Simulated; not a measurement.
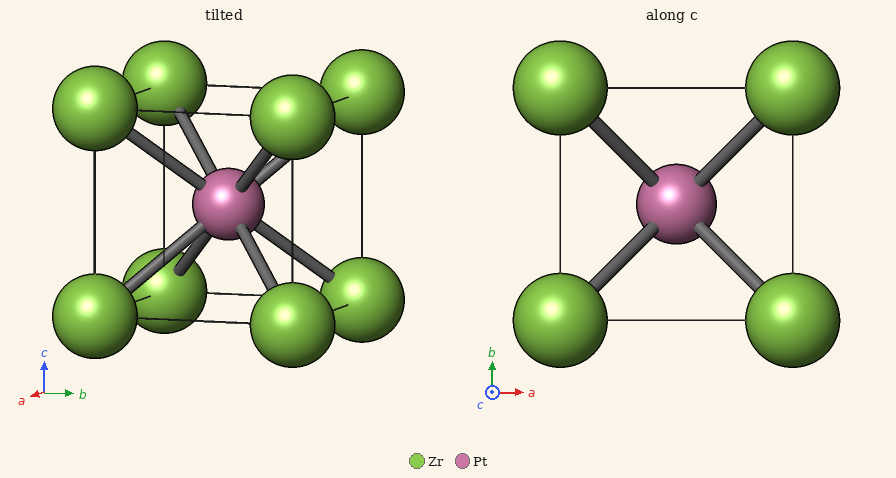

We look at a ball-and-stick model of the crystal slightly off an axis and along the c axis. The conventional unit cell is drawn as a box.

Size of the cell: a = 3.29 Å, b = 3.29 Å, c = 3.29 Å, α = 90.00°, β = 90.00°, γ = 90.00°.

### Determine the stoichiometry.

ZrPt. The cell holds 1 Zr, 1 Pt, counting shared atoms by their share.

### Which space group does it belong to?

Pm-3m (No. 221), with Zr on 1a and Pt on 1b.

### Describe the environment of the Pt atoms.

Each Pt has eight Zr in a cubic arrangement at about 2.9 Å. Some metal-metal contacts may not be counted.

### Does the bonding give isolated units, chains, sheets or a framework?

The bonds build a three-dimensional framework.

The structure comes from a structure type known for this compound. The cell was then strained or its atoms displaced on purpose. It was run through an electronic-structure code as a DFT input.

At this level of theory the cell isn't at rest (compressed, at 11 GPa), so its distances can differ from those at equilibrium, the more so the softer the solid.

The PBE single point behind this (2 atoms in its input) took 1.4 s on 2 threads of Arm Neoverse V1, with a peak memory of 0.33 GiB. Command: `dft run input.yaml --threads 2 --pin off --max-ram 2662MiB --backend cpu --events-out ev --progress --plain --runs-dir out`. The host was shared, so the time is rough. The program was a development build.
